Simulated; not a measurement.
```
In Sb As
1.0
     6.20886    0.00000    0.00000
     0.00000    6.20886    0.00000
     0.00000    0.00000   12.36591
In Sb As
6 2 8
Direct
  0.00000 0.00000 0.50000
  0.50000 0.50000 0.00000
  0.00000 0.50000 0.25000
  0.50000 0.00000 0.75000
  0.50000 0.00000 0.25000
  0.00000 0.50000 0.75000
  0.00000 0.00000 0.00000
  0.50000 0.50000 0.50000
  0.75989 0.24011 0.37126
  0.25989 0.74011 0.87126
  0.24011 0.75989 0.37126
  0.74011 0.25989 0.87126
  0.25989 0.25989 0.12874
  0.75989 0.75989 0.62874
  0.24011 0.24011 0.62874
  0.74011 0.74011 0.12874
```

Space group I-42m; a cell that goes back to a database of computed crystals (as listed there, or changed since), not necessarily the ambient phase; started from the Li3SbS4-121 prototype, which need not be the ambient phase.

Computed with DFT, PBEsol, plane waves, PAW.

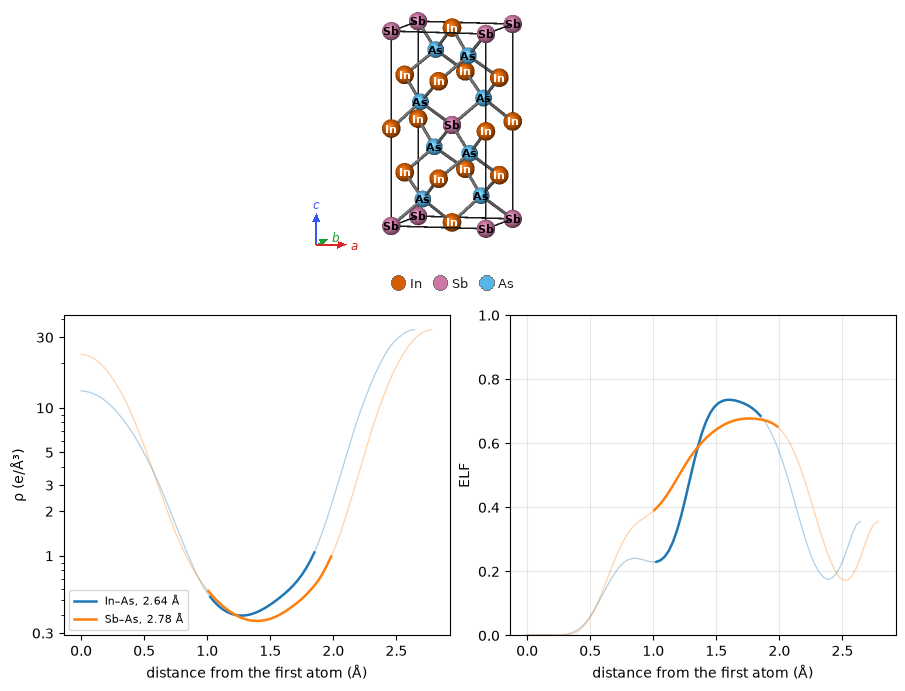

In₃SbAs₄. Valence pseudo-density and ELF along straight lines between neighbouring atoms. Thin, pale parts lie inside the atomic spheres. The structure is drawn too.

Core electrons are frozen (PAW), and the valence fields are smoothed inside the atomic spheres.

Q: What can be read from the curves?

A: In–As (2.64 Å): ρ is about 0.4 e/Å³ halfway; the ELF peaks at about 0.75 between the atoms.
Sb–As (2.78 Å): ρ is about 0.36 e/Å³ halfway; the ELF is about 0.60 at the midpoint.

The PBEsol relaxation behind this (8 atoms in its input) needed 1.9 min on 4 threads of Intel Xeon at 2.5 GHz (Skylake/Cascade Lake), with a peak memory of 0.98 GiB. Launch command: `dft run input.yaml --threads 4 --pin off --max-ram 4608MiB --backend cpu --events-out ev --progress --plain --runs-dir out`. The host was shared, so the time is rough. The program was a development build.
